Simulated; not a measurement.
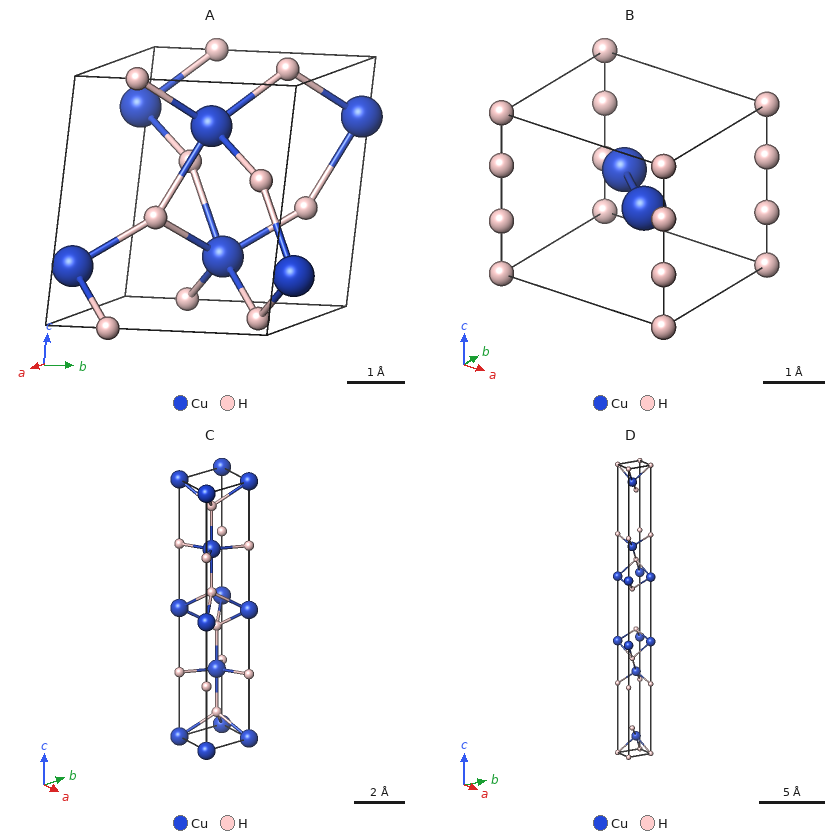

Four structures of Cu₂H₃, each relaxed to rest (conventional cells in solid outline, small ones repeated, each panel with its own scale). Method: DFT PBE, scalar-relativistic, plane waves, PAW, without spin polarisation.

**What are the structures shown?**

A: 10 atoms a cell on a base-centred monoclinic lattice, C2; B: 5 atoms a cell on a primitive hexagonal lattice, P6/mmm; C: 10 atoms a cell on a primitive hexagonal lattice, P6_3/mmc; D: 15 atoms a cell on a rhombohedral (trigonal R) lattice, R-3m.

**Which of these is lowest in energy, and how far above it do the others lie?**

D, then A (+37 meV/atom), C (+63 meV/atom) and B (+518 meV/atom), energies at zero smearing.

**Collect the results in a table.**

| panel | structure | E − E(lowest) (meV/atom) | volume (Å³/atom) | gap (eV) |
| --- | --- | --- | --- | --- |
| D | R-3m | 0 | 9.1 | metal |
| A | C2 | 37 | 7.5 | metal |
| C | P6_3/mmc | 63 | 7.5 | metal |
| B | P6/mmm | 518 | 9.2 | metal |

Some of these may be structure types tried for this composition rather than known phases, and the most stable form need not be among them. Gaps are taken on the k-mesh, the band path or extra points of each run.

Wall-clock times: PBE cell relaxation (2 runs, 5 atoms), 45 s to 2.3 min each; PBE single point (2 runs, 5 to 10 atoms), 2 to 2.9 min each. They ran on one thread of Arm Neoverse V2 or Intel Xeon 6975P-C (Granite Rapids). The times give a sense of scale, and aren't a controlled comparison. The hosts were shared, and the program was a development build.
